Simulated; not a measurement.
# Run report: GeSi, band-structure calculation (part 2 of 2)

GeSi (4 atoms in the cell); DFT, HSE06, plane waves, PAW, no spin polarisation (unnamed code); cutoff 420 eV, 6×6×6 k-mesh, fixed occupations. The structure was built on a prototype by a generator. The geometry comes from this level: r2SCAN (a point of a series of strains). It belongs to a series of runs on one base structure; here: epitaxial_xy strain -0.8%.

Geometry of the input (Å; fractional positions):
```
1.9478  1.1246  6.4291
-1.9478  1.1246  6.4291
0.0000  -2.2491  6.4291
Si 0.1863  0.1863  0.1863
Ge 0.6892  0.6892  0.6892
Si 0.8137  0.8137  0.8137
Ge 0.3108  0.3108  0.3108
```

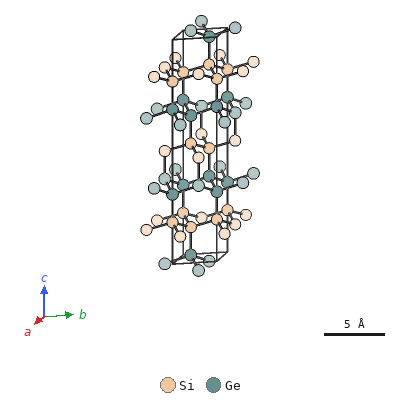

Fig. 1: The structure as given in the input (ball-and-stick view of the cell 3 times as large as that of the calculation, set on its symmetry axes, seen slightly off an axis; neighbours outside the cell are drawn fainter).

**What the program printed, continued**
```
SCF iter   1: F=—  HF=-9861.424285 eV  |F-HF|=—  |Δ(HF+E_count)|=         —  Δρ=9.95e-4  dr2=1.04e-3  ethr=1.77e-3  ⟨swp⟩=7.8  Hψ=3309  notcnv=0
preconditioner: auto → none  [insulator: Δε(μ)=0.503 eV  Ē_g=8.472 eV  n_scr=22 (ndim 8)  ℏωp=16.2 eV  f_vac=0.002]
SCF iter   2: F=—  HF=-9861.424652 eV  |F-HF|=—  |Δ(HF+E_count)|=   3.67e-4  Δρ=4.87e-4  dr2=2.01e-4  ethr=2.88e-6  ⟨swp⟩=5.4  Hψ=2630  notcnv=0  defer=10
SCF iter   3: F=—  HF=-9861.424678 eV  |F-HF|=—  |Δ(HF+E_count)|=   2.59e-5  Δρ=2.28e-4  dr2=3.61e-5  ethr=5.59e-7  ⟨swp⟩=3.8  Hψ=1898  notcnv=0
iter 4 solved again at ethr=1.44e-9 eV; its pass at ethr=1.00e-7 eV (dr2=5.18e-7 eV) is discarded
SCF iter   4: F=-9861.424698 eV  HF=-9861.424697 eV  |F-HF|=5.70e-7  |Δ(HF+E_count)|=   1.92e-5  Δρ=3.89e-5  dr2=5.33e-7  ethr=1.44e-9  ⟨swp⟩=4.1  Hψ=4233  notcnv=0
SCF 1 stopped early in 4 iterations: F = -9861.424698 eV  dr2 = 5.33e-7
  greatest PAW one-centre occupation: 0.998 electrons in one spin orbital (limit 2), on the Ge atom at site 3 (counted from 0), in its partial waves of l = 2
Initial density: handed on by an earlier stage of this run
Initial wavefunctions: those handed on with the density
Functional: x = pbe(κ = 0.804, μ = 0.2195149727645171) + 0.25 (exact − pbe) at short range (hse, ω = 0.20786987370883472 Å⁻¹), c = pbe(β = 0.06672455060314922); HSE06 as pw.x's `hse` composes it (authors' and Libxc's form: `xc: wpbeh`)
Exchange kernel: α = 0.2500, screened, ω = 0.2079 Å⁻¹, Wigner–Seitz truncation, v(0) = 1046.7089 eV·Å³, q-mesh 6×6×6, nearest image of the exchange supercell L = 23.37 Å, pair-density grid 24×45×24, without the augmentation charges, whose exchange is taken in its separable form by FFT convolution over the k-point mesh (the finest that the files' search goes to), smooth part of the exact exchange by density-matrix convolution
Frozen-core exchange: fock
SCF iter   1: F=—  HF=-9864.204758 eV  |F-HF|=—  |Δ(HF+E_count)|=         —  Δρ=9.11e-3  dr2=2.65e-2  ethr=1.48e-8  ⟨swp⟩=9.8  Hψ=5121  notcnv=0
preconditioner: auto → none  [insulator: Δε(μ)=0.998 eV  Ē_g=9.709 eV  n_scr=22 (ndim 8)  ℏωp=16.2 eV  f_vac=0.002]
SCF iter   2: F=—  HF=-9864.184670 eV  |F-HF|=—  |Δ(HF+E_count)|=   2.01e-2  Δρ=2.59e-3  dr2=5.15e-3  ethr=1.48e-8  ⟨swp⟩=6.4  Hψ=3934  notcnv=0
SCF iter   3: F=—  HF=-9864.184018 eV  |F-HF|=—  |Δ(HF+E_count)|=   6.52e-4  Δρ=1.35e-3  dr2=1.55e-3  ethr=1.48e-8  ⟨swp⟩=5.7  Hψ=3346  notcnv=0
SCF iter   4: F=—  HF=-9864.195851 eV  |F-HF|=—  |Δ(HF+E_count)|=   1.18e-2  Δρ=1.22e-3  dr2=5.58e-4  ethr=1.48e-8  ⟨swp⟩=6.2  Hψ=3606  notcnv=0
SCF iter   5: F=—  HF=-9864.195618 eV  |F-HF|=—  |Δ(HF+E_count)|=   2.34e-4  Δρ=1.78e-4  dr2=3.52e-5  ethr=1.48e-8  ⟨swp⟩=4.5  Hψ=3081  notcnv=0
SCF iter   6: F=—  HF=-9864.195837 eV  |F-HF|=—  |Δ(HF+E_count)|=   2.19e-4  Δρ=1.42e-4  dr2=1.28e-5  ethr=1.48e-8  ⟨swp⟩=5.0  Hψ=2658  notcnv=0
SCF iter   7: F=-9864.195832 eV  HF=-9864.195832 eV  |F-HF|=2.36e-7  |Δ(HF+E_count)|=   4.45e-6  Δρ=2.06e-5  dr2=1.06e-6  ethr=1.48e-8  ⟨swp⟩=3.0  Hψ=1956  notcnv=0
SCF 2 stopped early in 7 iterations: F = -9864.195832 eV  dr2 = 1.06e-6
  Residual-converged pass: ⟨swp⟩=3.3  Hψ=2028  notcnv=0  max |occ|·‖R‖ = 6.6e-6 eV (tolerance 6.7e-6 eV)  dr2=1.05e-6  dr2_onsite=4.13e-8  max |Δocc| = 0.0e0
hybrid outer 1: dexx = +1.379e-2 eV, tail = 5.38e-5 eV
Exchange kernel: α = 0.2500, screened, ω = 0.2079 Å⁻¹, Wigner–Seitz truncation, v(0) = 1046.7089 eV·Å³, q-mesh 6×6×6, nearest image of the exchange supercell L = 23.37 Å, pair-density grid 24×45×24, without the augmentation charges, whose exchange is taken in its separable form by FFT convolution over the k-point mesh (the finest that the files' search goes to), smooth part of the exact exchange by density-matrix convolution
Frozen-core exchange: fock
SCF iter   1: F=—  HF=-9864.196250 eV  |F-HF|=—  |Δ(HF+E_count)|=         —  Δρ=6.68e-5  dr2=2.01e-6  ethr=7.47e-7  ⟨swp⟩=2.9  Hψ=1696  notcnv=0
preconditioner: auto → none  [insulator: Δε(μ)=1.020 eV  Ē_g=9.721 eV  n_scr=22 (ndim 8)  ℏωp=16.2 eV  f_vac=0.002]
SCF iter   2: F=—  HF=-9864.196251 eV  |F-HF|=—  |Δ(HF+E_count)|=   5.29e-7  Δρ=1.03e-5  dr2=1.54e-7  ethr=4.00e-9  ⟨swp⟩=4.1  Hψ=2776  notcnv=0
SCF iter   3: F=—  HF=-9864.196252 eV  |F-HF|=—  |Δ(HF+E_count)|=   8.88e-7  Δρ=1.18e-5  dr2=6.37e-8  ethr=1.37e-10  ⟨swp⟩=4.8  Hψ=2975  notcnv=0  defer=4
SCF iter   4: F=—  HF=-9864.196252 eV  |F-HF|=—  |Δ(HF+E_count)|=   1.70e-7  Δρ=2.40e-6  dr2=2.04e-8  ethr=1.37e-10  ⟨swp⟩=4.0  Hψ=2640  notcnv=0
SCF iter   5: F=—  HF=-9864.196252 eV  |F-HF|=—  |Δ(HF+E_count)|=   5.76e-9  Δρ=4.89e-7  dr2=2.68e-9  ethr=2.84e-11  ⟨swp⟩=3.0  Hψ=2164  notcnv=0
SCF iter   6: F=-9864.196252 eV  HF=-9864.196252 eV  |F-HF|=1.46e-9  |Δ(HF+E_count)|=   2.55e-8  Δρ=1.27e-6  dr2=1.01e-9  ethr=1.00e-12  ⟨swp⟩=5.9  Hψ=2903  notcnv=0
SCF 3 converged in 6 iterations: F = -9864.196252 eV  dr2 = 1.01e-9
  Residual-converged pass: ⟨swp⟩=2.0  Hψ=1368  notcnv=0  max |occ|·‖R‖ = 5.9e-7 eV (tolerance 6.3e-7 eV)  dr2=1.01e-9  dr2_onsite=9.23e-10  max |Δocc| = 0.0e0
hybrid outer 2: dexx = +1.073e-6 eV, tail = 2.43e-8 eV, Δε = 3.08e-3 eV (about 9.51e-5 eV left of the loop's levels), ΔF = 2.39e-3 eV/Å (tail 5.88e-4)
the search or the solves at the SCF's close seem to have found levels that the self-consistency loop had missed (the run counts 1). By its estimate they hold under 1e-12 electrons; where the run keeps them, the occupations were computed again with them
NSCF: frozen V_eff on 9 k-points
hybrid SCF converged: 2 outer / 13 inner (+4 warm-up), last move |dexx| = 1.07e-6 eV, tail = 2.43e-8 eV
Stability not checked: this state was not tested for a lower state beside it, because the functional holds exact exchange (a hybrid, or Hartree-Fock), whose exchange loop this test does not read (fock_operator; see scf.lower_state_search)
Free energy (F): -9864.196252 eV
Frozen-core exchange: fock
Harris-Foulkes:  -9864.196252 eV  (|F-HF|=1.46e-9)
Internal energy: -9864.196252 eV  (E = F + TS)
E sigma→0 (E₀):  -9864.196252 eV
Fermi energy:    7.418286 eV
--- Per-component energies (eV) ---
  E_band       = -381.979139
  E_kinetic    = 302.666986
  E_local      = -6119.315620  (includes V_loc(G=0)·N_el)
  E_nonlocal   = 890.392300
  E_hartree    = 2744.717110
  E_xc         = -211.912804
  E_vxc        = -180.558454  (∫ρ·V_xc dr)
  E_exx        = -120.267455  (= α·E_x^exact, valence–valence)
  E_paw        = -4998.770451  (= ΣΔE_a)
  E_vpaw       = -524.062245  (= ΣTr[D̂ρ^β])
  E_aug_tail   = 0.000691  (compensation charges beyond the density's cutoff)
  E_ewald      = -2350.858030
  E_core_change = -0.848980  (= ΣΔE_core)
  E_smearing   = -0.000000  (= −TS)
  E_closure    = -0.000000  (closes the sum)
  Σ components = -9864.196252   (vs F -9864.196252, Δ=0.00e0)
--- Forces (eV/Å), atoms counted from 1 ---
  atom   1  Si     0.00000000     0.00000000    -0.02579120
  atom   2  Ge     0.00000000     0.00000000     0.01281544
  atom   3  Si     0.00000000     0.00000000     0.02579120
  atom   4  Ge     0.00000000    -0.00000000    -0.01281544
  max |Σ_I F_I| component: 1.04e-17 eV/Å
--- Stress (GPa, compression-positive) ---
        1.877279       0.000000       0.000000
        0.000000       1.877279       0.000000
       -0.000000       0.000000       0.100310
  P = ⅓ Tr σ = 1.2850 GPa (12.850 kbar)
--- Band table (eV; the first three rows and the last of 32) ---
  k-point 0: bands = ["-20.3625", "-20.3625", "-20.2740", "-20.2740", "-20.2020", "-20.1939", "-20.0706", "-20.0706", "-20.0369", "-20.0369", "-6.5408", "-4.0047", "-0.8369", "5.7639", "5.7639", "7.1901", "7.4183", "7.4183", "8.7111", "10.0437", "10.4279", "10.4279", "10.5886"]
  k-point 1: bands = ["-20.3683", "-20.3613", "-20.2671", "-20.2555", "-20.2046", "-20.1897", "-20.0897", "-20.0839", "-20.0338", "-20.0265", "-6.1777", "-3.6971", "-0.6636", "3.8403", "4.9115", "5.3319", "6.5017", "6.5196", "9.7338", "10.2761", "10.7347", "11.6358", "12.0514"]
  k-point 2: bands = ["-20.3744", "-20.3470", "-20.2666", "-20.2382", "-20.2203", "-20.1483", "-20.1206", "-20.0943", "-20.0472", "-20.0167", "-5.1227", "-2.9584", "-0.7978", "1.9181", "2.3918", "4.7234", "4.9440", "5.4183", "9.2165", "9.9988", "11.6043", "12.6581", "13.2864"]
  k-point 31: bands = ["-20.3625", "-20.3625", "-20.2739", "-20.2739", "-20.2022", "-20.1936", "-20.0706", "-20.0706", "-20.0369", "-20.0369", "-5.9616", "-5.3258", "2.2795", "2.7480", "6.0326", "6.0326", "6.7989", "6.7989", "9.4048", "9.5827", "11.1781", "11.1781", "12.0815"]
```

**File rho_z.tsv**
```
# z_ang	rho[e/angstrom^3]
# format = dft-planar-average/11
# lattice	1.947801834	1.124563913	6.429133322
# lattice	-1.947801834	1.124563913	6.429133322
# lattice	0.000000000	-2.249127826	6.429133322
# sites	4
# site	14	0.000000000	0.000000000	3.593877813
# site	32	0.000000000	0.000000000	13.293140994
# site	14	0.000000000	0.000000000	15.693522153
# site	32	0.000000000	0.000000000	5.994258972
0.000000	2.120540e-1
0.252266	2.116021e-1
0.504533	2.122859e-1
0.756799	2.197393e-1
1.009065	2.454621e-1
1.261332	3.143398e-1
1.513598	4.585101e-1
1.765864	6.667346e-1
2.018131	8.277147e-1
2.270397	8.111116e-1
2.522664	6.360816e-1
2.774930	4.433487e-1
3.027196	3.233798e-1
3.279463	2.754614e-1
3.531729	2.754614e-1
3.783995	3.233798e-1
4.036262	4.433487e-1
4.288528	6.360816e-1
4.540794	8.111116e-1
4.793061	8.277147e-1
5.045327	6.667346e-1
5.297593	4.585101e-1
5.549860	3.143398e-1
5.802126	2.454621e-1
6.054393	2.197393e-1
6.306659	2.122859e-1
6.558925	2.116021e-1
```

**File v_z.tsv**
```
# z_ang	v_es[eV]	v_tot[eV]
# format = dft-planar-average/11
# xc	hse06
# density_cutoff_ev	1680
# datasets	Si=:simpson_from_first_knot:soft:fock:shift=0	Ge=:simpson_from_first_knot:soft:fock:shift=0
# lattice	1.947801834	1.124563913	6.429133322
# lattice	-1.947801834	1.124563913	6.429133322
# lattice	0.000000000	-2.249127826	6.429133322
# sites	4
# site	14	0.000000000	0.000000000	3.593877813
# site	32	0.000000000	0.000000000	13.293140994
# site	14	0.000000000	0.000000000	15.693522153
# site	32	0.000000000	0.000000000	5.994258972
0.000000	4.620661e0	-3.002095e0
0.252266	4.399735e0	-3.267490e0
0.504533	3.773866e0	-3.970965e0
0.756799	2.959561e0	-4.853841e0
1.009065	2.221150e0	-5.666913e0
1.261332	1.693694e0	-6.263412e0
1.513598	1.446571e0	-6.551553e0
1.765864	1.518264e0	-6.482455e0
2.018131	1.905256e0	-6.062924e0
2.270397	2.548849e0	-5.363445e0
2.522664	3.329810e0	-4.542600e0
2.774930	4.042821e0	-3.815799e0
3.027196	4.467465e0	-3.362946e0
3.279463	4.613780e0	-3.184099e0
3.531729	4.613780e0	-3.184099e0
3.783995	4.467465e0	-3.362946e0
4.036262	4.042821e0	-3.815799e0
4.288528	3.329810e0	-4.542600e0
4.540794	2.548849e0	-5.363445e0
4.793061	1.905256e0	-6.062924e0
5.045327	1.518264e0	-6.482455e0
5.297593	1.446571e0	-6.551553e0
5.549860	1.693694e0	-6.263412e0
5.802126	2.221150e0	-5.666913e0
6.054393	2.959561e0	-4.853841e0
6.306659	3.773866e0	-3.970965e0
6.558925	4.399735e0	-3.267490e0
```

**Summary**

- outcome: converged
- space group (tolerance 0.01 Å): R-3m (166)
- electrons treated: 36
- free energy: −9864.1963 eV
- Fermi energy: 7.418 eV
- gap on the k-point mesh: 1.02 eV
- pressure: 1.28 GPa
- largest force (length of the vector): 0.026 eV/Å
- hardware: 4 threads of an Arm (aarch64) CPU, shared host
- wall time: 2.6 min (CPU time 9.6 min)
- peak memory: 3 GiB

**Notes**

The program warns: the exchange loop's threshold is looser than advised for the stress; the SCF threshold is looser than advised for the printed stress.
